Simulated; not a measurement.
# Sn: what the fields show

```yaml
crystal:
  lattice:
    - [4.62531, 0.00000, 0.00000]
    - [-2.31266, 4.00564, 0.00000]
    - [0.00000, 0.00000, 11.32035]
  atoms:
    - { symbol: Sn, position: [0.00000, 0.00000, 0.99996] }
    - { symbol: Sn, position: [0.00000, 0.00000, 0.25004] }
    - { symbol: Sn, position: [0.33333, 0.66667, 0.33329] }
    - { symbol: Sn, position: [0.33333, 0.66667, 0.58337] }
    - { symbol: Sn, position: [0.66667, 0.33333, 0.66663] }
    - { symbol: Sn, position: [0.66667, 0.33333, 0.91671] }
```

Space group Fd-3m; a generated structure, not necessarily the stable one.

These are results of DFT PBEsol, scalar-relativistic, plane waves, PAW, not measurements.

The density is the valence pseudo-density of a PAW calculation; it isn't the true density close to the nuclei.

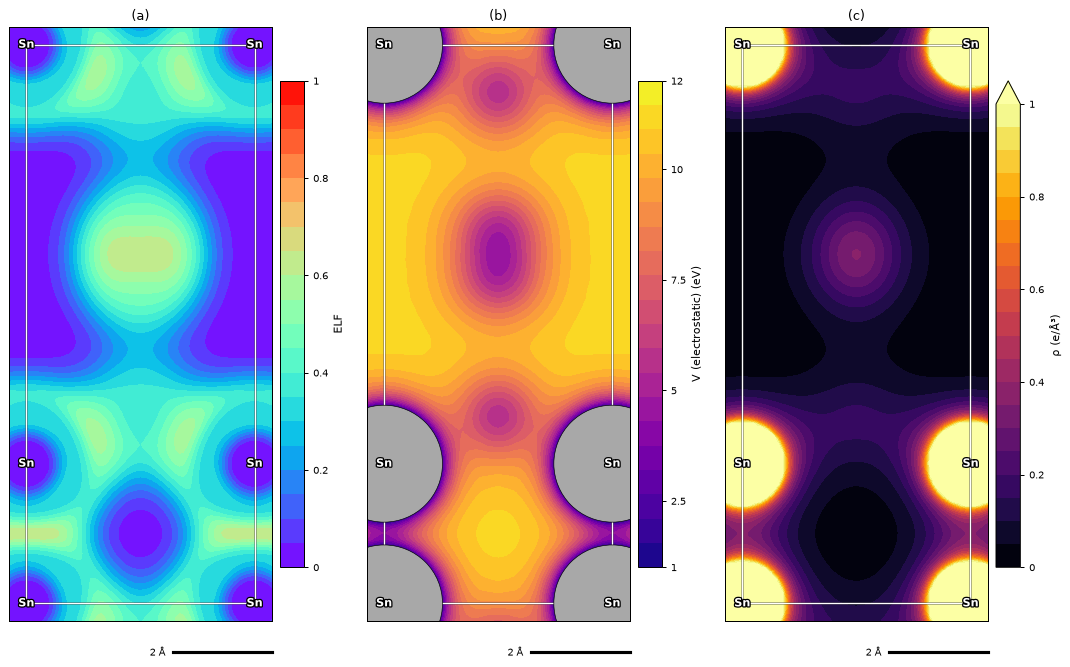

Figure 1. (a) electron localisation function; (b) electrostatic potential (local pseudopotential plus Hartree) felt by an electron; (c) valence pseudo-density on the (100) plane of the calculation cell. Grey discs cover the atomic cores in the potential map.

> What do the fields say about this system?

The plane passes through Sn nuclei.
Sn–Sn (2.83 Å): ρ at the midpoint is about 0.35 e/Å³; the ELF peaks at about 0.65 between the atoms.
Between the atoms the lowest density in this plane is 0.01 e/Å³.
Outside the cores the potential energy rises away from the atoms and is highest about 2.8 Å from the nearest atoms; its zero is arbitrary.

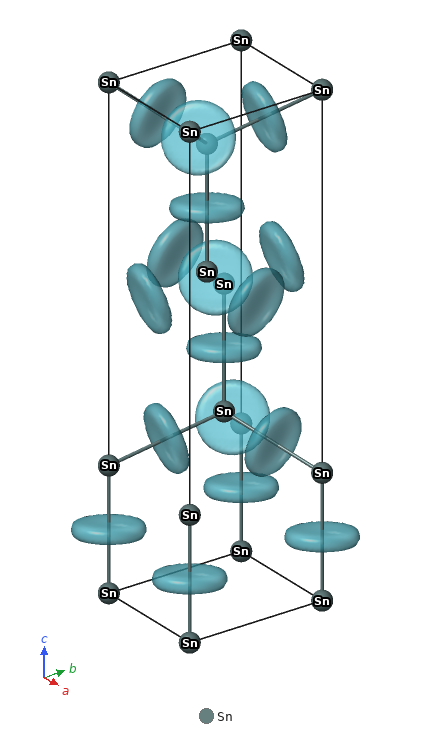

Figure 2. Isosurface of the electron localisation function at 0.55 (cyan), seen slightly off an axis. Only the valence region is drawn (cores and ρ < 0.01 e/Å³ removed). Sticks mark near contacts.

> Identify the bonds, lone pairs and shells in this picture.

The surface consists of twelve regions between bonded Sn–Sn atoms, counted in one cell of 6 atoms. Any copies at cell faces, edges or corners count once.

> Metal or insulator at this level of theory?

It has no gap at the Fermi level in this calculation.

Time and hardware: the PBEsol cell relaxation behind this (6 atoms in its input) took 5.3 min (wall time) on one thread of Arm Neoverse N1, with a peak memory of 0.76 GiB. The command was `dft run input.yaml --threads 1 --pin off --max-ram 2560MiB --backend cpu --events-out ev --progress --plain --runs-dir out`. The host was shared, and the program was a development build.
